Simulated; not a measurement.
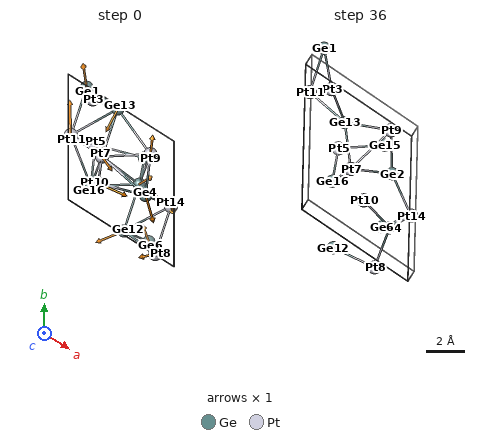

The structure of solid GePt (a generated structure, set up in P1) (coarse preliminary run) before (left) and after (right) a relaxation, at one scale. The orange arrows give the displacements (the part carried along by the change of the cell is left out), at their true length.

The picture is a ball-and-stick view of the cell of the calculation, seen along the c axis.

Case: Ge and Pt exchanged on 4 pairs of sites drawn at random in a supercell of the crystal.

These are results of DFT PBE, scalar-relativistic, plane waves, PAW, not measurements. (plane-wave cutoff 420 eV; k-point mesh 3 × 3 × 2; occupations gaussian; smearing width 0.1 eV; mesh shifted by (0, 0, 0.5); no spin polarisation; cell and atoms relaxed; force threshold 0.04 eV/Å; at most 50 steps)

What changed between the two?

Answer. The run was cut off at its time limit before the relaxation converged, so the last structure is only a point on the way. The energy falls by 457 meV per atom in 34 accepted moves (36 points after the start). Largest force component: 2.3 eV/Å at the start, 0.07 eV/Å at the end. Pressure: 9.43 GPa at the start and 0.05 GPa at the end. The line search rejected the trial step at point 34 of the run, counted from 0. At 1 point the geometry stayed and the basis and grid were re-selected for the new cell (energy shift of 3.6 meV per atom at most each time). The atom that moves furthest relative to the cell is Pt11 (1.90 Å along [0 3 1]). Largest moves by element: Pt 1.90 Å, Ge 1.69 Å. The volume changes by +7.9 %, with a 6.928 → 7.039 Å (+1.6 %), b 6.928 → 8.047 Å (+16.1 %), c 7.233 → 6.984 Å (−3.4 %), α 106.2° → 111.3°, β 106.2° → 105.1°, γ 114.6° → 114.9°. Among the contacts that change: Ge4–Pt9 2.695 → 5.221 Å, Pt8–Pt10 2.603 → 5.113 Å, Ge1–Pt5 5.068 → 2.603 Å, Ge2–Ge12 2.644 → 5.013 Å. New near contacts form, among them: Ge2–Pt3 (3.71 → 2.57 Å), Ge4–Pt8 (3.59 → 2.53 Å), Ge6–Pt10 (4.35 → 2.52 Å), Ge6–Pt14 (3.92 → 2.45 Å). Near contacts open, among them: Ge4–Pt11 (2.70 → 4.08 Å), Ge6–Pt11 (2.57 → 3.79 Å), Pt11–Ge16 (2.97 → 4.94 Å), Pt5–Pt11 (2.58 → 4.22 Å). Bond angles that change, for instance: Ge1–Pt10–Pt5 155.3° → 56.8°, Pt9–Ge2–Pt14 69.8° → 146.0°, Ge1–Pt7–Ge2 73.9° → 140.1°. The space group stays P1 (No. 1). Cost: 11 min on 4 threads of Arm Neoverse V2 (shared host), peak memory 1.2 GiB.
